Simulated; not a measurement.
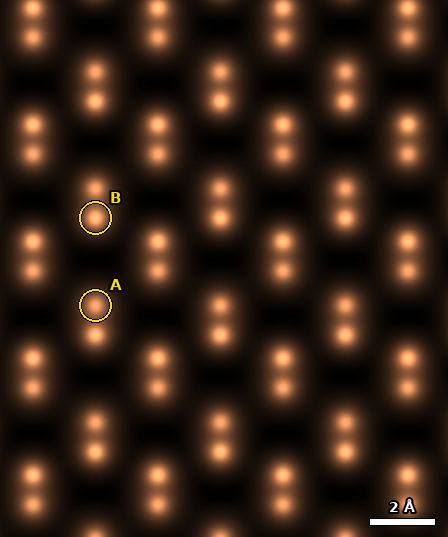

Map of the projected electrostatic potential of SbPt (Cmcm, No. 63) along [110]. Computed as the sum of neutral-atom potentials (tabulated electron scattering factors, B = 0.5 Å²) projected along the beam and smoothed by 0.25 Å; brighter is more positive. The display is stretched by a gamma of 0.7; percentages refer to the linear signal. Structure: the end point of a relaxation with DFT PBE, scalar-relativistic, plane waves, PAW; the starting structure was generated, so it need not be a known form of this composition.

```yaml
crystal:
  lattice:
    - [3.88078, 0.00000, 0.00000]
    - [0.00000, 10.77118, 0.00000]
    - [0.00000, 0.00000, 3.90669]
  atoms:
    - { symbol: Sb, position: [0.50000, 0.64708, 0.75000] }
    - { symbol: Sb, position: [0.00000, 0.85292, 0.25000] }
    - { symbol: Pt, position: [0.50000, 0.90112, 0.75000] }
    - { symbol: Pt, position: [0.00000, 0.59888, 0.25000] }
    - { symbol: Sb, position: [0.00000, 0.14708, 0.75000] }
    - { symbol: Sb, position: [0.50000, 0.35292, 0.25000] }
    - { symbol: Pt, position: [0.00000, 0.40112, 0.75000] }
    - { symbol: Pt, position: [0.50000, 0.09888, 0.25000] }
```

What lies under each ring?

A: Sb (1 Sb per 5.72 Å along the beam; about 80 % of the brightest peak). B: Pt (1 Pt per 5.72 Å along the beam; the brightest kind). Brightness is counted from the darkest point of the image.

Time and hardware: the PBE cell relaxation behind this (4 atoms in its input) took 2.2 min (wall time) on one thread (processor not recorded). The program was a development build.
